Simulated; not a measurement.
B₉HN₉O (slab)

```yaml
crystal:
  lattice:
    - [7.53000, 0.00000, 0.00000]
    - [-3.76500, 6.52117, 0.00000]
    - [0.00000, 0.00000, 12.00000]
  atoms:
    - { symbol: B, position: [0.99437, 0.98146, 0.07122] }
    - { symbol: N, position: [0.21657, 0.09251, 0.07183] }
    - { symbol: B, position: [0.99593, 0.31498, 0.07705] }
    - { symbol: N, position: [0.21551, 0.42383, 0.08539] }
    - { symbol: B, position: [0.99593, 0.64926, 0.07720] }
    - { symbol: N, position: [0.21549, 0.76021, 0.08564] }
    - { symbol: B, position: [0.32665, 0.97988, 0.07780] }
    - { symbol: N, position: [0.54984, 0.09242, 0.07801] }
    - { symbol: B, position: [0.32668, 0.31522, 0.07790] }
    - { symbol: N, position: [0.54989, 0.42573, 0.07820] }
    - { symbol: B, position: [0.32902, 0.64875, 0.12495] }
    - { symbol: N, position: [0.55235, 0.76032, 0.08379] }
    - { symbol: B, position: [0.66031, 0.97956, 0.07665] }
    - { symbol: N, position: [0.88331, 0.09249, 0.07074] }
    - { symbol: B, position: [0.66073, 0.31453, 0.07788] }
    - { symbol: N, position: [0.88332, 0.42583, 0.07876] }
    - { symbol: B, position: [0.66032, 0.64904, 0.07686] }
    - { symbol: N, position: [0.88335, 0.75926, 0.07085] }
    - { symbol: O, position: [0.34222, 0.65438, 0.24850] }
    - { symbol: H, position: [0.20848, 0.59551, 0.28328] }
```

The program warned that a starting moment wasn't kept; spin-polarised, but the moments vanished.

The calculation used DFT PBE, scalar-relativistic, plane waves, PAW.

Question: Predict the valence pseudo-density and electron localisation function between the atoms.

Answer: B–N (1.45 Å): ρ at the midpoint is about 1.8 e/Å³; the ELF peaks at about 0.95 between the atoms.
B–O (1.49 Å): the density is about 1.6 e/Å³ at the midpoint; the ELF peaks at about 0.90 between the atoms.
B–N (1.54 Å): ρ at the midpoint is about 1.5 e/Å³; the ELF peaks at about 0.95 between the atoms.

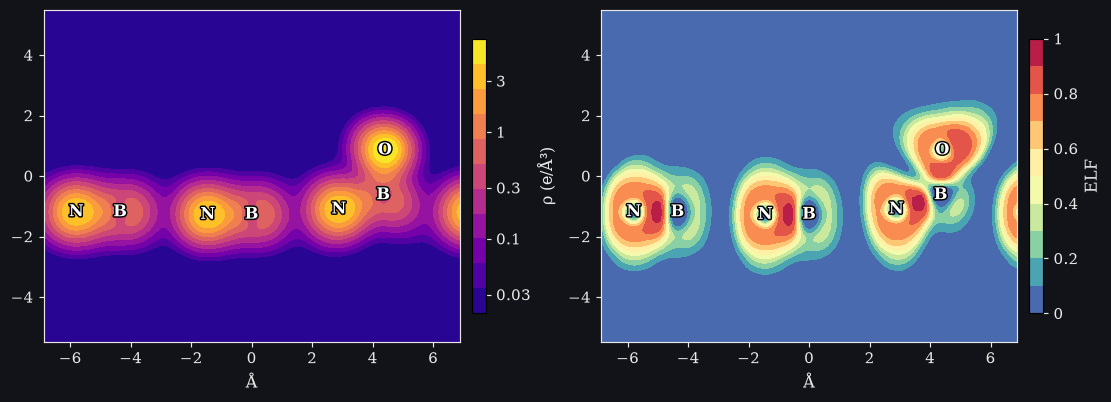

Computed valence pseudo-density and electron localisation function on the (110) plane of the calculation cell, a cut from vacuum to vacuum, in this order. 

Core electrons are frozen (PAW), and the valence fields are smoothed inside the atomic spheres.

The PBE relaxation behind this (20 atoms in its input) took 4.9 min of wall time on 2 threads of Arm Neoverse V2, with a peak memory of 1 GiB. Launch command: `dft run input.yaml --threads 2 --pin off --max-ram 5120MiB --backend cpu --events-out ev --progress --plain --runs-dir out`. The host was shared with other jobs. The program was a development build.
